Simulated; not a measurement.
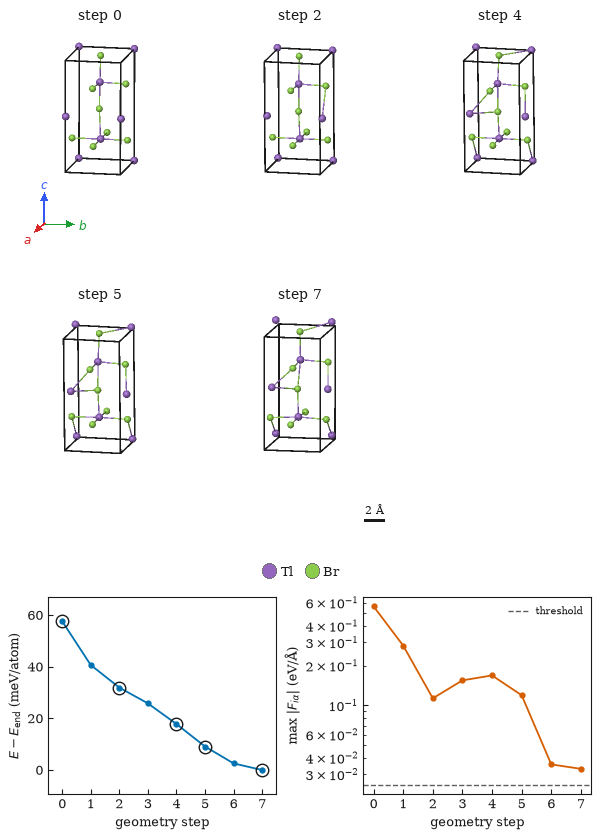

Frames of a relaxation of solid Tl$_{2}$Br$_{3}$ (a generated structure, set up in P1) (coarse preliminary run), marked on the history of the run. The picture is a ball-and-stick view of the cell of the calculation, seen slightly off an axis.

These are results of an electronic-structure code, DFT PBE, scalar-relativistic, plane waves, PAW, not measurements. (plane-wave cutoff 420 eV; k-point mesh 4 × 4 × 2; occupations gaussian; smearing width 0.2 eV; no spin polarisation; cell and atoms relaxed; force threshold 0.025 eV/Å; at most 60 steps)

Q: What happens along the run?

A: The run was cut off at its time limit before the relaxation converged, so the last structure is only a point on the way. A Tl atom moves most relative to the cell: 0.95 Å along [−1 2 1]. By element the largest moves are Tl 0.95 Å, Br 0.40 Å. The volume changes by +1.7 %, with a 5.912 → 5.855 Å (−1.0 %), b 5.795 → 5.848 Å (+0.9 %), c 11.672 → 11.884 Å (+1.8 %), α 88.7° → 88.3°, β 90.4° → 88.3°, γ 89.2° → 91.1°. Some distances before and after: Br–Tl 4.173 → 3.210 Å, Br–Tl 4.008 → 3.273 Å, Br–Tl 3.828 → 3.149 Å, Br–Tl 3.993 → 3.375 Å. New near contacts form: Br–Tl (3.83 → 3.15 Å). Among the angles between lasting bonds that change: Br–Tl–Br 88.7° → 78.5°, Br–Tl–Br 83.2° → 90.3°, Tl–Br–Tl 178.0° → 171.1°. The space group stays P1 (No. 1). After 7 geometry steps the energy has fallen by 57.6 meV per atom. The largest force component goes from 0.56 to 0.033 eV/Å. The pressure goes from −0.10 to −0.01 GPa. From step 0 to 2: a Br atom moves most (0.23 Å), volume −3.6 %, energy −25.7 meV per atom. From step 2 to 4: a Tl atom moves most (0.39 Å), volume +0.6 %, energy −14.1 meV per atom. From step 4 to 5: a Tl atom moves most (0.20 Å), volume +2.1 %, energy −8.7 meV per atom. From step 5 to 7: a Tl atom moves most (0.35 Å), volume +2.6 %, energy −9.1 meV per atom.

Timing: the PBE cell relaxation behind this (10 atoms in its input) was stopped at its time limit after 5.2 min of wall time on one thread of Arm Neoverse V2, with a peak memory of 0.65 GiB. Launch command: `dft run input.yaml --threads 1 --pin off --max-ram 2048MiB --backend cpu --events-out ev --progress --plain --runs-dir out`. The host was shared, so the time is rough. The program was a development build.
